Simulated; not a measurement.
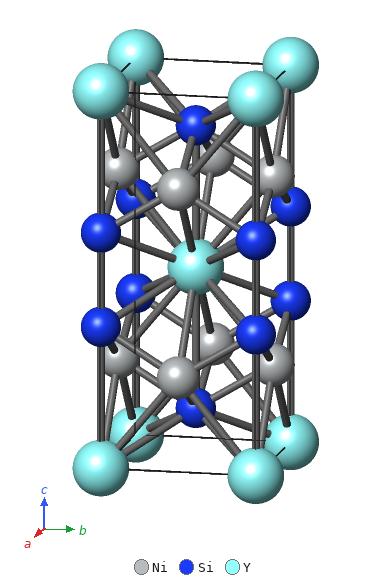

Ball-and-stick drawing of the structure, looking slightly off an axis. One conventional unit cell is framed, with atoms on its boundary repeated. Cell: a = 4.01 Å, b = 4.01 Å, c = 9.75 Å, α = 90.00°, β = 90.00°, γ = 90.00°.

What is drawn is a generated cell, made by putting these elements into a known structure type (the compound may or may not exist in this form); it hasn't been relaxed. It went into a calculation with the program.

**In words:**

The material is YSi2Ni2. It takes space group I4/mmm (No. 139) on a body-centred tetragonal lattice. Structure type: ThCr₂Si₂ type. Atoms per cell: 10 (2 Y, 4 Si, 4 Ni). Around each Si lie five Y, four Ni and one Si (about 3.1 to 3.7 Å to Y, 2.3 Å to Ni, 2.4 Å to Si). Each Y atom is coordinated by ten Si and eight Ni (about 3.1 to 3.7 Å to Si, 3.2 Å to Ni). The bonds build a three-dimensional framework.

The numbers come from an electronic-structure code, DFT, PAW plane waves, r2SCAN+U, spin-orbit, using a kinetic-energy cutoff of 500 eV, k-points about 0.34 Å⁻¹ apart, Fermi-Dirac smearing of 0.1 eV, U_eff = 5.82 eV on Ni d, no moments seeded, so the run stays non-magnetic, spinor wavefunctions.

**Classify it as metallic or gapped, with the value.**

A metal: bands cross the Fermi level.

**List the Bader charges.**

Y +1.79 e; Si -0.29 e; Ni -0.61 e.

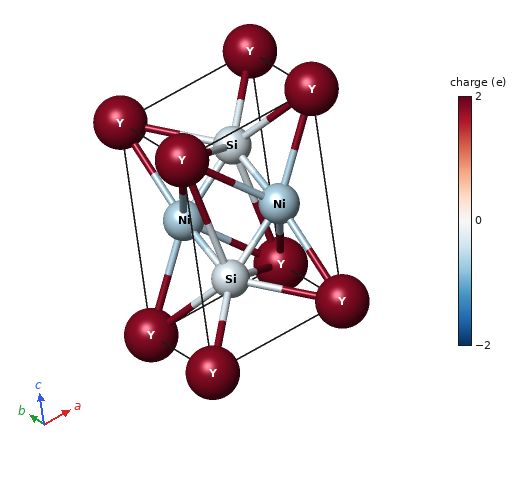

The atoms coloured by those charges. The run's cell of 5 atoms is drawn, so axes and origin can differ from the first picture.

**Does the calculation find this structure at rest?**

No. The largest force is 0.50 eV/Å, on Si. The pressure is -7.8 GPa, so the cell would contract.

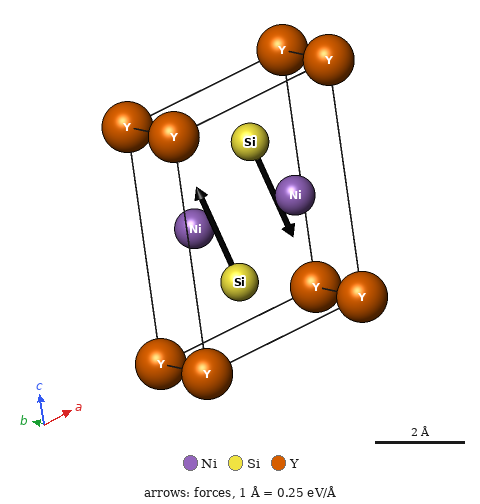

The forces as arrows. The run's cell of 5 atoms is drawn, so axes and origin can differ from the first picture.

The run behind this (5 atoms in its input) needed 3.4 min of wall time on 2 threads (processor not recorded). The program was a development build.
